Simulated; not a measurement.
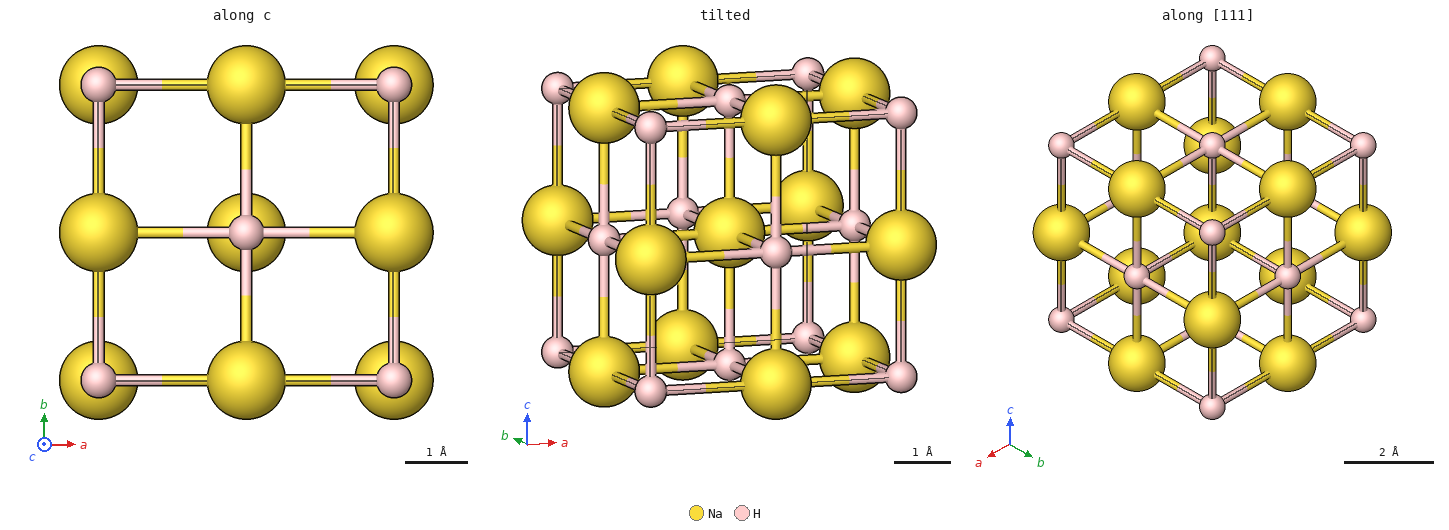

Shown here is a ball-and-stick view of the crystal, taken along the c axis, slightly off an axis and along [111]. The parallelepiped is the conventional unit cell.

The bonds drawn are H–Na up to 2.66 Å (cut-off distances).

Formula?

NaH. The cell holds 4 Na, 4 H, counting shared atoms by their share.

Give the crystal system and centring.

Face-centred cubic.

What structure family is shown?

Rock salt (NaCl type).

The initial geometry was a structure based on an entry of the Crystallography Open Database. Earlier steps of the study may have refined or changed the cell and positions. It was run through an electronic-structure code as a DFT input.

Cost: the PBE single point behind this took 19 s (wall time) on one thread of Intel Xeon Platinum 8259CL (Skylake/Cascade Lake). Shared host; development build.
